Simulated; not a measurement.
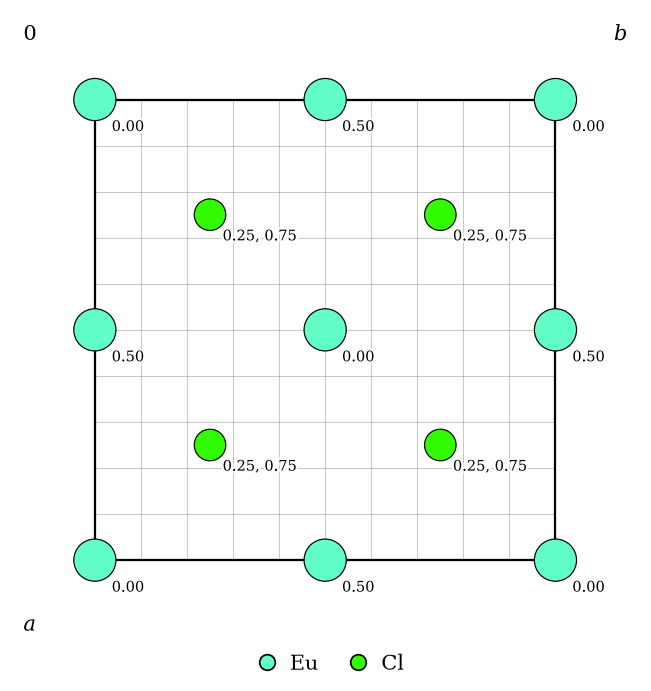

Plan of a unit cell projected along c (a down the page, b across); the numbers are heights as fractions of c, and atoms on the cell's edges are repeated. The grid marks tenths of a and b. Source: the geometry relaxed (final pressure about 20 GPa) with the program, DFT, PAW plane waves, pbe+U; the starting structure was generated, so it need not be a known form of this composition. The drawing is computed from the coordinates (standard cell, symmetry found to 0.002 Å).

a = 6.345 Å, b = 6.345 Å, c = 6.345 Å, α = 90.00°, β = 90.00°, γ = 90.00°.

> What does the cell contain?

4 Eu, 8 Cl: EuCl2, Z = 4.

> Which space group?

Fm-3m, No. 225, face-centred cubic.

> Give the independent sites, coordinates to two places.

| atom | site | symmetry | x | y | z |
| --- | --- | --- | --- | --- | --- |
| Eu | 4a | m-3m | 0.00 | 0.00 | 0.00 |
| Cl | 8c | -43m | 0.75 | 0.75 | 0.25 |

Timing: the run behind this (6 atoms in its input) took 2.9 min on 2 threads of Arm Neoverse N1, with a peak memory of 0.66 GiB. The host was shared with other jobs. The program was a development build.
